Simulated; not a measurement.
```
Th Si
1.0
     4.11889    0.00000    0.00000
    -2.05945    3.56707    0.00000
     0.00000    0.00000    4.16347
Th Si
1 2
Direct
  0.00000 0.00000 0.00000
  0.33333 0.66667 0.50000
  0.66667 0.33333 0.50000
```

Space group P6/mmm; started from the AlB2 prototype; changed on purpose from its base cell (volume × 1.040); computed pressure about −5 GPa in this cell.

All numbers below come from DFT LDA, scalar-relativistic, plane waves, PAW.

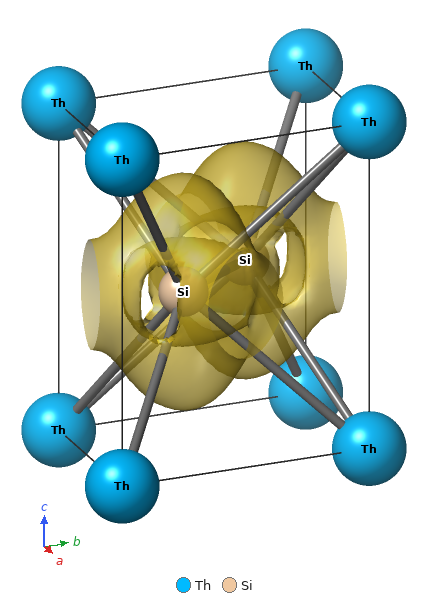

ThSi2. Isosurface of the electron localisation function at 0.65 (yellow), seen slightly off an axis. Only the valence region is drawn (cores and ρ < 0.01 e/Å³ removed). Sticks mark near contacts.

Question: What do the ELF domains correspond to?

Answer: The surface consists of sheets that run through the cell in two directions, counted in one cell of 3 atoms. Any copies at cell faces, edges or corners count once. Along the contacts the grid gives the following. Si–Si (2.38 Å): the ELF peaks at about 0.75 between the atoms. Th–Si (3.16 Å): the ELF peaks at about 0.70 in the valence shell of Si, 0.9 Å from its nucleus, and drops to about 0.20 between the two atoms.

Question: Metal or insulator at this level of theory?

Answer: It has no gap at the Fermi level at this level of theory.

Timing: the LDA fixed-volume relaxation behind this (3 atoms in its input) needed 8.2 s on 4 threads (processor not recorded). Command: `dft run input.yaml --threads 4 --pin off --max-ram 4096MiB --backend cpu --events-out ev --progress --plain --runs-dir out`. The program was a development build.
